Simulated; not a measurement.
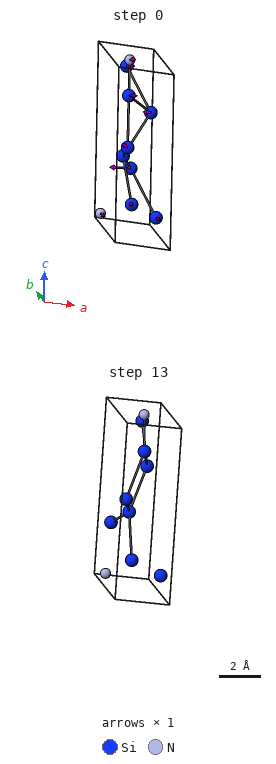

The structure of solid Si4N (a generated structure, set up in P1) (coarse preliminary run) before (top) and after (bottom) a relaxation, at one scale. The purple arrows give the displacements (the part carried along by the change of the cell is left out), at their true length.

A ball-and-stick model of the cell of the calculation, seen slightly off an axis.

Computed with DFT PBE, scalar-relativistic, plane waves, PAW. Set-up: plane-wave cutoff 420 eV; k-point mesh 6 × 4 × 2; occupations gaussian; smearing width 0.1 eV; no spin polarisation; cell and atoms relaxed; force threshold 0.04 eV/Å; at most 70 steps.

> Describe what moved and what it gained.

The energy falls by 94.4 meV per atom in 11 accepted moves (13 points after the start). Largest force component: 0.53 eV/Å at the start, 0.027 eV/Å at the end. Pressure: 0.90 GPa at the start and 0.20 GPa at the end. The line search rejected the trial step at point 9 of the run, counted from 0. At 1 point the geometry stayed and the basis and grid were re-selected for the new cell (energy shift of 2.2 meV per atom at most each time). The atom that moves furthest relative to the cell is a Si atom (1.10 Å roughly along −a). By element the largest moves are Si 1.10 Å, N 0.37 Å. Cell: a 2.757 → 2.707 Å (−1.8 %), b 5.388 → 5.757 Å (+6.8 %), c 9.238 → 9.343 Å (+1.1 %), α 96.3° → 98.3°, β 97.4° → 92.5°, γ 100.1° → 99.7°. Volume +6.8 %. Some distances before and after: Si–Si 4.092 → 3.063 Å, Si–Si 2.749 → 3.600 Å, Si–Si 2.516 → 3.345 Å, Si–Si 2.648 → 3.473 Å. Among the angles between lasting bonds that change: Si–Si–Si 118.0° → 158.2°, Si–Si–N 156.1° → 121.5°, Si–Si–Si 121.5° → 152.8°. The space group stays P1 (No. 1).

Limits of the set-up: the k-point mesh may be coarse for a cell with partly filled bands.

Timing: the PBE cell relaxation behind this (10 atoms in its input) took 3 min of wall time on one thread of Intel Xeon at 2.7 GHz, with a peak memory of 0.42 GiB. Launch command: `dft run input.yaml --threads 1 --pin off --max-ram 2560MiB --backend cpu --events-out ev --progress --plain --runs-dir out`. The host was shared, and the program was a development build.
